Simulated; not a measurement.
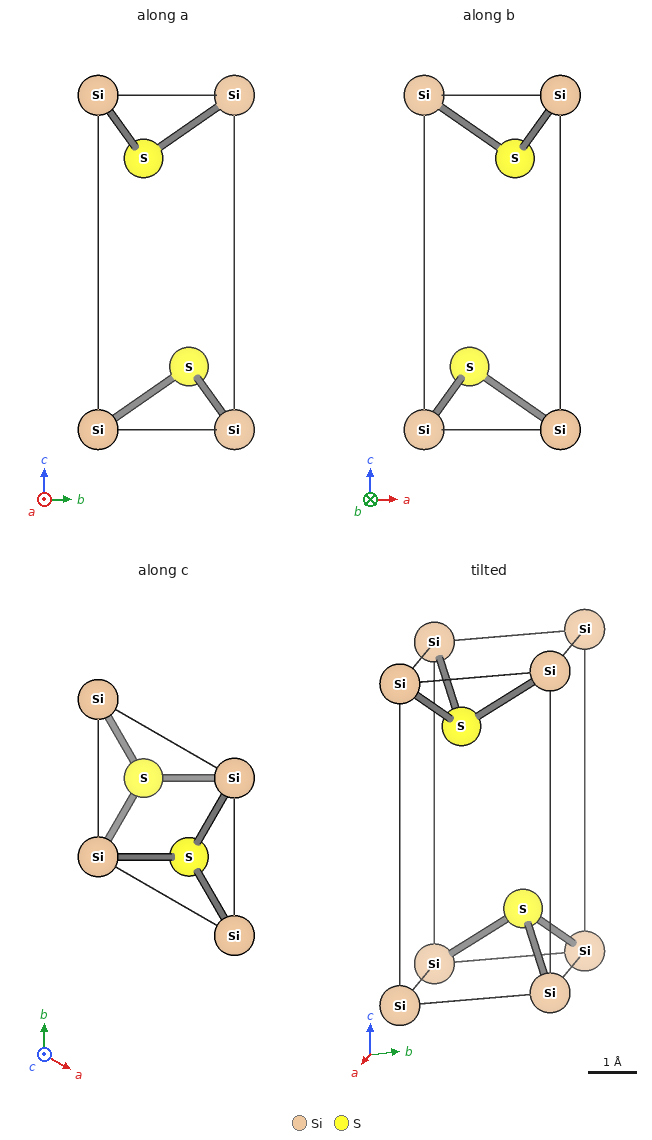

A ball-and-stick rendering, viewed along the a axis, along the b axis, along the c axis and slightly off an axis. The box is the conventional unit cell; atoms on or close to its faces, edges and corners are drawn wherever they repeat.

Lattice parameters: a = 3.3010 Å, b = 3.3010 Å, c = 7.0122 Å, α = 90.000°, β = 90.000°, γ = 120.000°.

**Write down what is shown as a CIF with its space group and independent sites, with free fractional coordinates to two decimals.**

```cif
data_structure
_symmetry_space_group_name_H-M 'P -3 m 1'
_symmetry_Int_Tables_number 164
_cell_length_a 3.3010
_cell_length_b 3.3010
_cell_length_c 7.0122
_cell_angle_alpha 90.000
_cell_angle_beta 90.000
_cell_angle_gamma 120.000
_cell_volume 66.17
loop_
_atom_site_label
_atom_site_type_symbol
_atom_site_symmetry_multiplicity
_atom_site_Wyckoff_symbol
_atom_site_fract_x
_atom_site_fract_y
_atom_site_fract_z
_atom_site_occupancy
Si1 Si 1 a 0.00 0.00 0.00 1
S1 S 2 d 0.3333 0.6667 0.19 1
```

The cell started as a structure type filled with these elements by a generator (whether the compound takes this form wasn't checked). Earlier steps of the study may have refined or changed the cell and positions. It went into a calculation with the program.

The run behind this (3 atoms in its input) needed 73 s of wall time on one thread (processor not recorded). The program was a development build.
